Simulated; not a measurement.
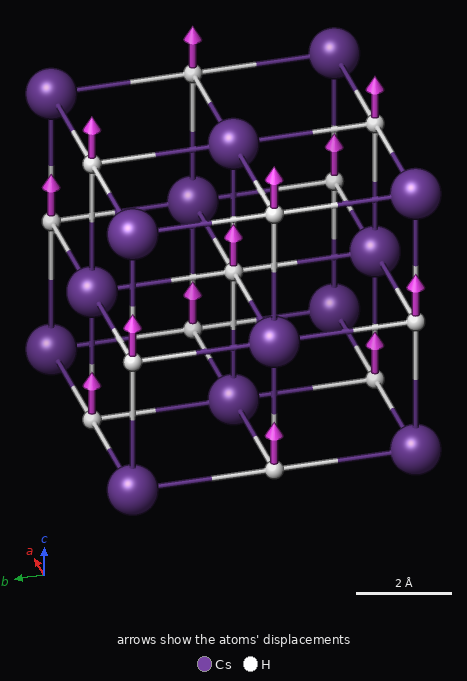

One vibrational mode of crystalline CsH (a generated structure) at a fixed volume at the zone centre. The pink arrows are the displacements of the atoms (eigenvector over the root of the mass), of arbitrary overall length and sign. Style: ball-and-stick. Shown: the conventional cell (4 times the calculation's cell), from a free direction. Lengths and directions refer to the drawn axes.

These are results of DFT PBEsol, scalar-relativistic, plane waves, PAW, not measurements.

Input
```yaml
crystal:
  lattice:
    - [0.0, 3.1022, 3.1022]
    - [3.1022, 0.0, 3.1022]
    - [3.1022, 3.1022, 0.0]
  atoms:
    - { symbol: Cs, position: [0.0, 0.0, 0.0] }
    - { symbol: H, position: [0.5, 0.5, 0.5] }
basis:
  ecutwfc: 420
kpoints:
  mp_grid: { grid: [8, 8, 8] }
hamiltonian:
  xc: pbesol
scf:
  occupations: { method: fixed }
output:
  eigenvalues: true
phonons:
  method: dfpt
  dielectric: true
  rigid_motions: translations
  eigenvectors: true
```

Command:
```bash
dft run input.yaml --threads 1 --pin off --max-ram 1228MiB --backend cpu --events-out ev --progress --plain --runs-dir out
```

Frequencies are those without the non-analytic (LO–TO) term.

**What mode is this, and where does it lie in the spectrum?**

This is the T₁u mode (triply degenerate; one member of the set is drawn) at 419 cm⁻¹, the only optical level, infrared-active by symmetry. The Cs atoms hardly move; the H sublattice moves as a whole against them, along c; it stretches short Cs–H bonds (3.10 Å); the kinetic energy is shared as H 99 %, Cs 1 %. Its infrared intensity is 89 (D/Å)²/amu for the set. The value is the transverse one; the longitudinal partner lies at 703 cm⁻¹.

Run time: the PBEsol phonon run behind this took 49 s of wall time on one thread (processor not recorded). The program was a development build.
